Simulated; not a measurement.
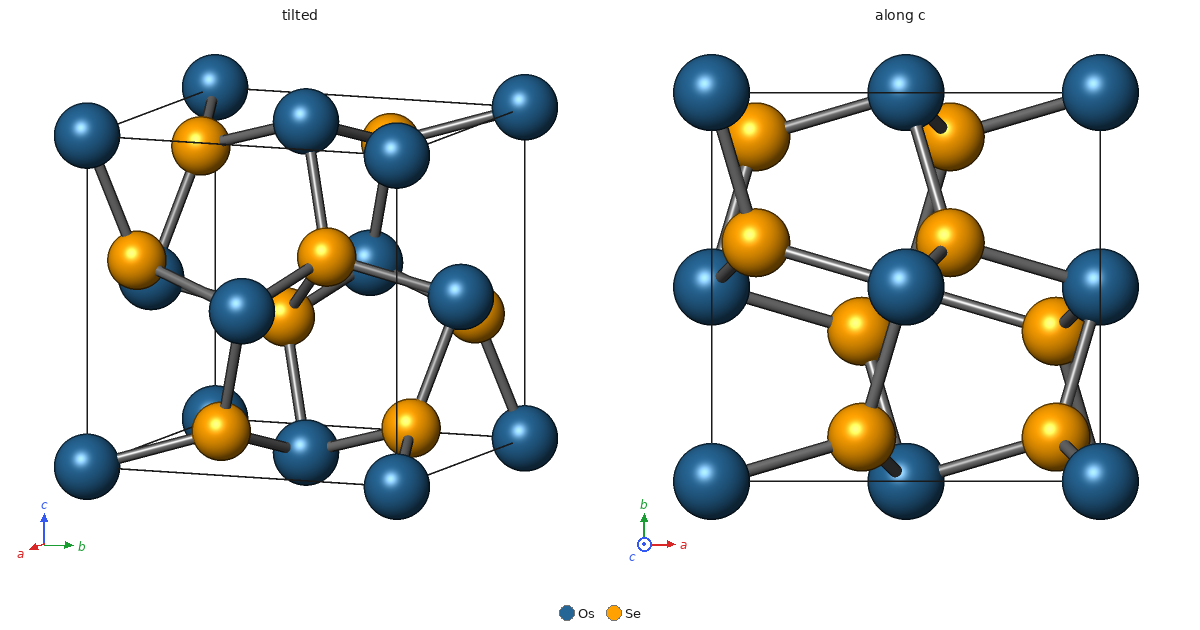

Drawn in the ball-and-stick manner and seen slightly off an axis and along the c axis. Thin lines show the conventional unit cell, with boundary atoms drawn in all their periodic places. Cell: a = 5.99 Å, b = 5.99 Å, c = 5.99 Å, α = 90.00°, β = 90.00°, γ = 90.00°.

The model is a generated cell, made by putting these elements into a known structure type (the compound may or may not exist in this form); its atoms and cell weren't optimised. A calculation with the program used it as input.

What can be read from this drawing?

Answer. It has the composition OsSe₂. The lattice is primitive cubic and the space group Pa-3 (No. 205). The prototype is pyrite. Cell content 4 Os, 8 Se; Z = 4. The neighbours of Os are six Se in an octahedral arrangement at about 2.5 Å. The coordination shell of Se holds three Os and one Se in a distorted tetrahedral arrangement (about 2.5 Å to Os, 2.4 Å to Se). The bonds build a three-dimensional framework.

The calculation used DFT, PAW plane waves, r2SCAN, with wavefunction cutoff 500 eV, k-grid 5×5×5, Methfessel-Paxton smearing of 0.068 eV, no spin polarisation.

Is it conducting or gapped at this level?

Answer. A semiconductor at this level, with a gap of 0.76 eV on the k-mesh.

How charged are the atoms, by the Bader scheme?

Answer. Os +0.38 e; Se -0.19 e.

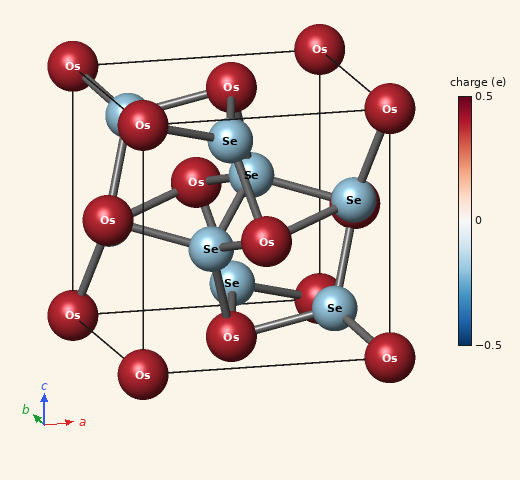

The atoms coloured by those charges. The run's cell of 12 atoms is drawn.

Is the structure in equilibrium?

Answer. No. The largest force is 1.41 eV/Å, on Se. The pressure is -0.9 GPa, so the cell would contract.

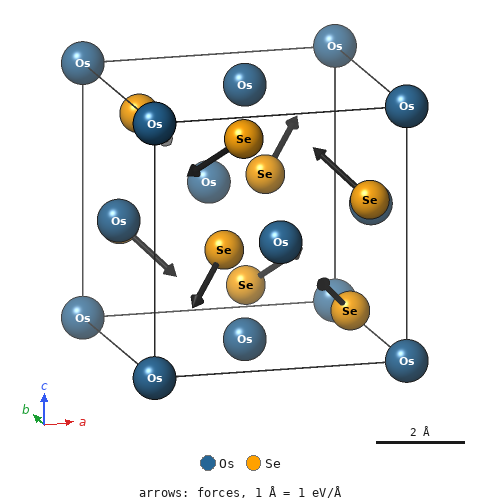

The forces as arrows. The run's cell of 12 atoms is drawn.

Cost: the run behind this (12 atoms in its input) took 4.6 min (wall time) on one thread (processor not recorded). The program was a development build.
